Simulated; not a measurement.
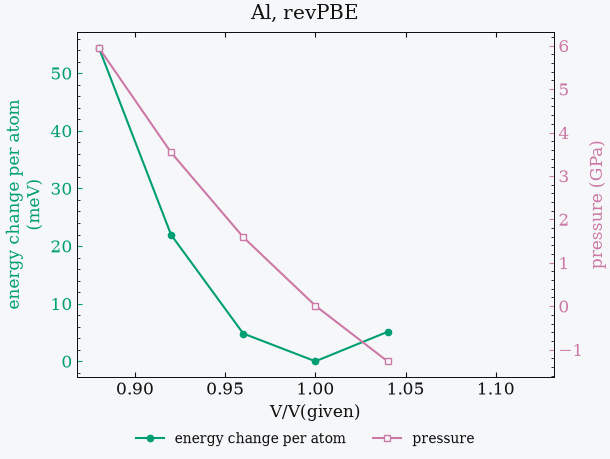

The plot gives the computed energy change per atom and pressure against V/V(given) for Al, space group Fd-3m (No. 227).

The given structure:
```cif
data_structure
_symmetry_space_group_name_H-M 'P 1'
_symmetry_Int_Tables_number 1
_cell_length_a 4.3028
_cell_length_b 4.3028
_cell_length_c 4.3028
_cell_angle_alpha 60.000
_cell_angle_beta 60.000
_cell_angle_gamma 60.000
_cell_volume 56.33
loop_
_atom_site_label
_atom_site_type_symbol
_atom_site_fract_x
_atom_site_fract_y
_atom_site_fract_z
_atom_site_occupancy
Al1 Al 0.12500 0.12500 0.12500 1
Al2 Al 0.87500 0.87500 0.87500 1
```

Calculation: plane-wave DFT, scalar-relativistic PAW made under PBE with cores redone for the functional, no dispersion; the given relaxed cell is scaled uniformly, energy at zero smearing counts from the unscaled cell, pressure at the given Fermi-Dirac smearing is positive in compression. Level: revPBE, no spin polarisation.

wave cutoff 420 eV; smearing width 0.1 eV; k mesh 10×10×10.

V(given) is 28.16 Å³/atom.

The points at V/V(given) 1.08 and 1.12 are left out of the plot. What values does the calculation give there?

```json
{"V/V(given)": "1.08", "energy change per atom (meV)": "18.28", "pressure (GPa)": "-2.31"}
{"V/V(given)": "1.12", "energy change per atom (meV)": "37.98", "pressure (GPa)": "-3.14"}
```

Timing: 7 timed runs behind this (revPBE equation of state; inputs of 2 atoms) needed 1.1 to 1.5 s of wall time each (median 1.4 s), on 2 threads (processor not recorded). The program was a development build.
